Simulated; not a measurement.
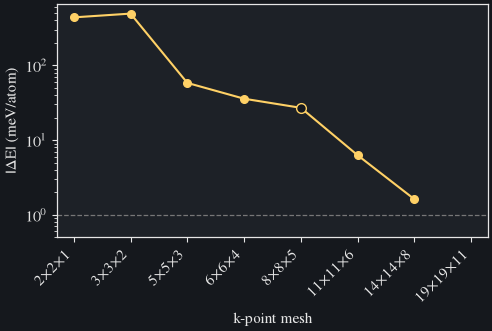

One cell, run at 8 values of the k-point mesh.
System: Os (P6_3/mmc, 2 atoms in the cell).
Method: DFT, r2SCAN, plane waves (500 eV) with PAW, scalar-relativistic; Fermi–Dirac smearing of 0.1 eV.
ΔE is the free energy less its value at the densest setting, 19×19×11.
Dashed lines or grey bands mark the tolerance: 1 meV/atom.
On logarithmic panels, open markers lie below the reference value and filled ones above.

From which setting is the free energy converged to 1 meV/atom?

The free energy at the last setting but one, 14×14×8, is still more than 1 meV/atom from the densest setting's value, so the scan doesn't show it converged. It is off by 440 meV/atom at 2×2×1, 490 meV/atom at 3×3×2, 36 meV/atom at 6×6×4 and 1.6 meV/atom at 14×14×8.

Run times: 8 timed runs behind this (inputs of 2 atoms) took 0.7 to 6.6 s of wall time each (median 1.3 s), on 2 threads of Arm Neoverse V2. The hosts were shared, and the program was a development build.
